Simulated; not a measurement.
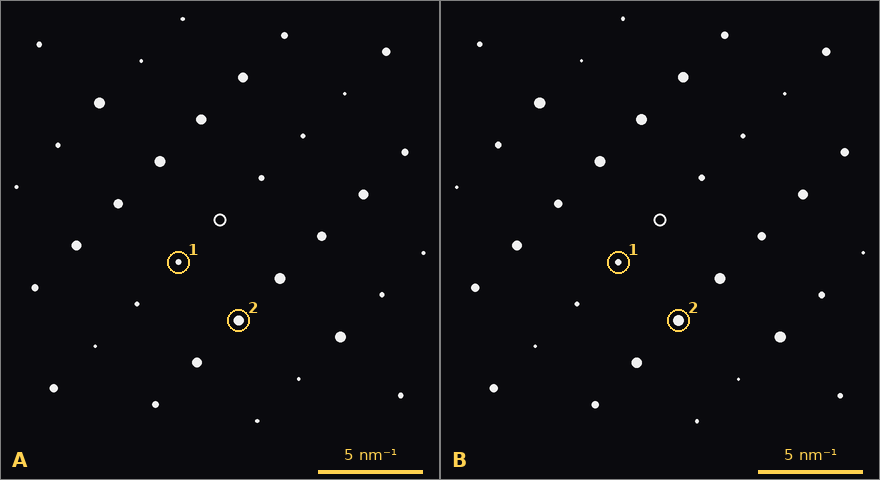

Kinematic electron diffraction patterns (300 kV, B = 0.5 Å², same scale) along [1-10] of the run's own cell, for the start and the end of one relaxation of TiRh3 with DFT PBE, scalar-relativistic, plane waves, PAW. k mesh 12×12×12. The start is a generated model structure, and the relaxation ends in the nearest stationary point of its symmetry, not necessarily the ground state. Spot 1 is -1 -1 0 and spot 2 is -1 -1 -2 in both.

Start structure:

```
CELL_PARAMETERS angstrom
3.46584 2.00101 2.85633
-3.46584 2.00101 2.85633
0.00000 -4.00201 2.85633
ATOMIC_POSITIONS crystal
Ti 0.50000 0.50000 0.50000
Ti 0.00000 0.00000 0.00000
Rh 0.99479 0.50521 0.75000
Rh 0.75000 0.99479 0.50521
Rh 0.50521 0.75000 0.99479
Rh 0.00521 0.49479 0.25000
Rh 0.25000 0.00521 0.49479
Rh 0.49479 0.25000 0.00521
```

Which pattern belongs to the start structure, and which to the relaxed one?

Answer. A is the start: its cell gives d(1) = 3.487 Å, d(2) = 2.018 Å and an angle of 55.2°. The spot positions hardly differ, so the intensities decide: those computed from the start structure match A, and B is the relaxed structure.

Name reflections whose intensity changes strongly on relaxation.

Answer. 1 1 -4 goes from 3.5 to 11 % of the strongest spot; 1 1 0 goes from 5.5 to 10 % of the strongest spot.

What did the relaxation do to the structure and the energy?

Answer. The volume changed by +0.3 % to 14.90 Å³ an atom; with the mean shift removed, the atoms moved by up to 0.06 Å relative to the cell; the space group stayed R-3c (No. 167); the free energy fell by 1.9 meV an atom. Relaxed cell: a = 4.921 Å, b = 4.921 Å, c = 4.921 Å, α = 89.72°, β = 89.72°, γ = 89.72°.

The PBE cell relaxation behind this (8 atoms in its input) needed 13 min on one thread of Arm Neoverse V2, with a peak memory of 1.3 GiB. Command: `dft run input.yaml --threads 1 --pin off --max-ram 2560MiB --backend cpu --events-out ev --progress --plain --runs-dir out`. The host was shared, so the time is rough. The program was a development build.
